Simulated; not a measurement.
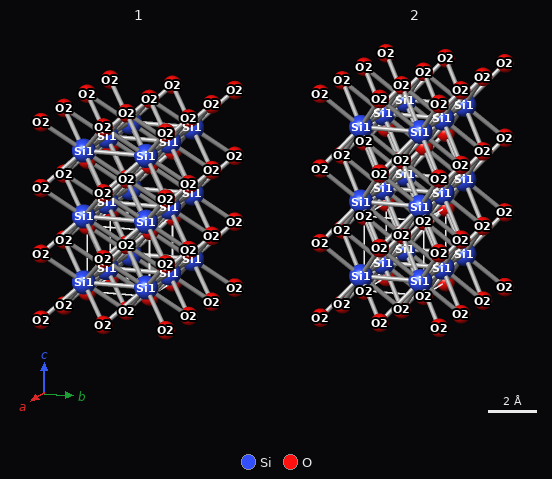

Two geometries of solid SiO (a generated structure, set up in P4/mmm) (coarse preliminary run), drawn at one scale. One is the start of a relaxation, the other its converged end. The picture is a ball-and-stick view of the cell of the calculation, repeated 3 × 2 × 3 with one cell outlined, seen slightly off an axis.

Method: DFT PBE, scalar-relativistic, plane waves, PAW. Settings: plane-wave cutoff 420 eV; k-point mesh 6 × 6 × 6; occupations gaussian; smearing width 0.1 eV; no spin polarisation; cell and atoms relaxed; force threshold 0.04 eV/Å; at most 70 steps.

> Which one is relaxed?

Structure 1 is the relaxed one. The energy falls by 85.0 meV per atom in 6 accepted moves (8 points after the start). All forces vanish by symmetry, so only the cell relaxes. Pressure: −7.52 GPa at the start and −0.02 GPa at the end. At 2 points the geometry stayed and the basis and grid were re-selected for the new cell (energy shift of 1.8 meV per atom at most each time). The atoms keep their places relative to the cell (all moves are under 0.005 Å). The drawn cell changes as follows: a = b 2.668 → 2.799 Å (+4.9 %), c 3.229 → 2.850 Å (−11.7 %); the volume changes by −2.8 %. Some distances before and after: Si1–Si1 3.229 → 2.850 Å, Si1–Si1 (another image) 2.668 → 2.799 Å, Si1–O2 2.483 → 2.439 Å. The space group, which depends on the tolerance, stays P4/mmm (No. 123). Cost: 11 s on 1 thread of Intel(R) Xeon(R) Platinum 8259CL CPU @ 2.50GHz (Skylake/Cascade Lake), on a shared host, peak memory 0.33 GiB.

Limits of the set-up: the k-point mesh may be coarse for a cell with partly filled bands.
